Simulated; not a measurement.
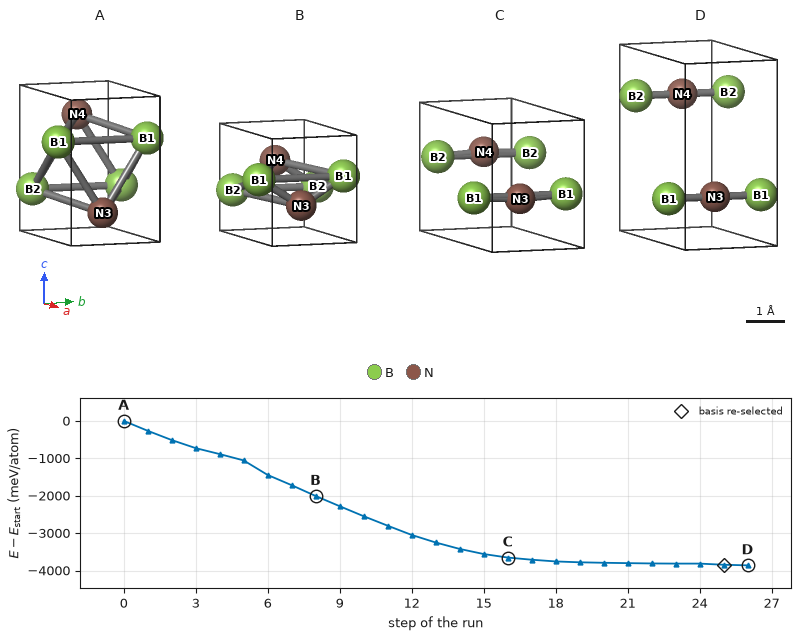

Frames of a relaxation of solid BN (built on the AuCd (B19) type) (coarse preliminary run), marked on the history of the run. Style: ball-and-stick. Shown: the cell of the calculation, slightly off an axis.

Case: AuCd (B19) type (Pmma, No. 51).

Method: DFT r2SCAN, scalar-relativistic, plane waves, PAW.

The input:
```yaml
crystal:
  lattice:
    - [3.7900769112, 0.0, 0.0]
    - [0.0, 2.5081391324, 0.0]
    - [0.0, 0.0, 3.8697003757]
  atoms:
    - { symbol: B, position: [0.75, 0.0, 0.687] }
    - { symbol: B, position: [0.25, 0.0, 0.313] }
    - { symbol: "N", position: [0.75, 0.5, 0.188], spin: 0.56 }
    - { symbol: "N", position: [0.25, 0.5, 0.812], spin: 0.56 }
basis:
  ecutwfc: 500
kpoints:
  mp_grid: { grid: [4, 6, 4] }
hamiltonian:
  xc: r2scan
scf:
  occupations: { method: gaussian, width: 0.1 }
  lower_state_search: "off"
output:
  forces: true
  stress: true
  eigenvalues: true
  populations: true
magnetization:
  spin_polarized: true
relax:
  adjacent_minimum: "off"
  f_tol: 0.04
  max_steps: 70
  cell: { stress_tol: 0.4 }
```

Command:
```bash
dft run input.yaml --threads 1 --pin off --max-ram 3072MiB --backend cpu --events-out ev --progress --plain --runs-dir out
```

Describe the path.

Answer. The run was cut off at its time limit before it had confirmed the relaxation, so the last structure need not be the relaxed one. Over 25 accepted moves (26 points after the start) the energy falls by 3862 meV per atom. Largest force component: 1.1 eV/Å at the start, 0.0032 eV/Å at the end. The pressure goes from −34.21 to 1.07 GPa. The SCF was repeated once at an unchanged geometry on a basis and grid sized afresh for the cell, which shifted the energy by 30.8 meV per atom at most. The largest moves relative to the cell, 2.16 Å, are those of B1 and B2. B2 goes along +c. By element the largest moves are B 2.16 Å, N 0.30 Å. The volume changes by +68.5 %, with a 3.790 → 4.814 Å (+27.0 %), b 2.508 → 2.605 Å (+3.9 %), c 3.870 → 4.942 Å (+27.7 %). Near-neighbour distances that change, for instance: B1–N3 2.309 → 5.111 Å, B1–N4 2.323 → 3.690 Å, B1–B2 2.384 → 3.452 Å, B1–N3 (another image) 2.302 → 1.303 Å. The space group (tolerance 0.01 Å) goes from Pmma (No. 51) to Cmmm (No. 65). The program noted that the starting moments weren't kept. From step 0 to 8: N atoms move most (0.39 Å), volume −28.7 %, energy −2008 meV per atom. From step 8 to 16: B atoms move most (0.69 Å), volume +79.9 %, energy −1645 meV per atom. From step 16 to 26: B atoms move most (0.65 Å), volume +31.4 %, energy −209 meV per atom.

| step | E − E(0), meV/atom | largest force component, eV/Å | pressure, GPa | volume, Å³/atom | note |
| --- | --- | --- | --- | --- | --- |
| 0 | 0.00 | 1.0763 | -34.21 | 9.196 |  |
| 1 | -264.87 | 1.9473 | -33.04 | 8.193 |  |
| 2 | -512.76 | 2.2702 | -25.70 | 7.291 |  |
| 3 | -728.62 | 2.5750 | -9.04 | 6.491 |  |
| 4 | -887.63 | 2.7258 | 38.63 | 5.739 |  |
| 5 | -1057.31 | 3.0908 | 40.10 | 5.910 |  |
| 6 | -1445.55 | 3.4769 | 30.49 | 6.433 |  |
| 7 | -1719.25 | 2.1260 | 63.10 | 6.275 |  |
| 8 | -2008.18 | 2.5659 | 50.46 | 6.553 |  |
| 9 | -2280.61 | 2.6118 | 43.36 | 6.902 |  |
| 10 | -2548.18 | 2.7711 | 36.77 | 7.326 |  |
| 11 | -2801.59 | 2.4605 | 33.86 | 7.808 |  |
| 12 | -3048.55 | 2.1236 | 25.60 | 8.453 |  |
| 13 | -3250.45 | 1.6282 | 19.10 | 9.138 |  |
| 14 | -3422.52 | 1.2976 | 12.30 | 9.982 |  |
| 15 | -3558.95 | 1.0083 | 8.60 | 10.925 |  |
| 16 | -3653.00 | 0.5657 | 3.23 | 11.792 |  |
| 17 | -3711.16 | 0.2446 | 0.60 | 12.547 |  |
| 18 | -3756.90 | 0.1456 | 0.66 | 12.916 |  |
| 19 | -3780.06 | 0.1379 | -0.33 | 13.284 |  |
| 20 | -3792.88 | 0.1333 | -0.20 | 13.592 |  |
| 21 | -3802.35 | 0.1113 | -0.43 | 14.007 |  |
| 22 | -3810.89 | 0.0581 | -0.26 | 14.196 |  |
| 23 | -3814.74 | 0.0012 | 0.04 | 14.257 |  |
| 24 | -3814.85 | 0.0204 | -0.09 | 14.344 |  |
| 25 | -3845.67 | 0.0210 | 2.30 | 14.344 | same geometry, new basis |
| 26 | -3861.63 | 0.0032 | 1.07 | 15.495 |  |

Time and hardware: the r2SCAN cell relaxation behind this (4 atoms in its input) was stopped at its time limit after 6.5 min of wall time on one thread of Arm Neoverse V2, with a peak memory of 0.46 GiB. The host was shared, so the time is rough. The program was a development build.
